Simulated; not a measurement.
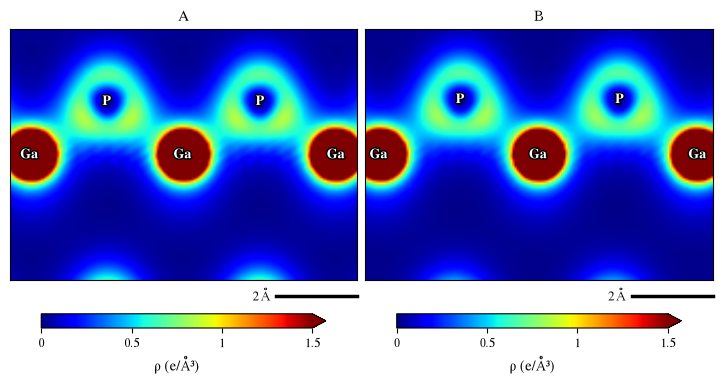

GaP. The valence pseudo-density of two cells that differ in size and shape, on the (011̄) plane of each (indices in the axes of the calculation cell), at one length scale and on one colour scale: B has 20.9 Å³ an atom and A 18.9.

Computed with DFT, HSE06, plane waves, PAW.

Core electrons are frozen (PAW), and the valence fields are smoothed inside the atomic spheres.

The larger cell:

```cif
data_structure
_symmetry_space_group_name_H-M 'P 1'
_symmetry_Int_Tables_number 1
_cell_length_a 3.9398
_cell_length_b 3.9398
_cell_length_c 3.9398
_cell_angle_alpha 58.569
_cell_angle_beta 58.569
_cell_angle_gamma 58.569
_cell_volume 41.83
loop_
_atom_site_label
_atom_site_type_symbol
_atom_site_fract_x
_atom_site_fract_y
_atom_site_fract_z
_atom_site_occupancy
Ga1 Ga 0.00117 0.00117 0.00117 1
P1 P 0.24883 0.24883 0.24883 1
```

The smaller cell: a = 3.788 Å, b = 3.788 Å, c = 3.721 Å, α = 60.58°, β = 60.58°, γ = 58.83°.

**What changes from the larger cell to the smaller?**

From the larger cell to the smaller, the shortest Ga–P contact goes from 2.38 to 2.31 Å, and the density at its midpoint from 0.54 to 0.6 e/Å³; the pressure goes from −2.0 to 8 GPa; the Kohn–Sham gap goes from 2.2 eV to 1.9 eV.

Time and hardware: of two timed runs behind this (HSE06 single point; inputs of 2 atoms), the shorter needed 15 s of wall time and the longer 20 s, on 4 threads of Intel Xeon 6975P-C (Granite Rapids). Launch command: `dft run input.yaml --threads 4 --pin off --max-ram 3686MiB --backend cpu --events-out ev --progress --plain --runs-dir out`. The hosts were shared, so the times are rough. The program was a development build.
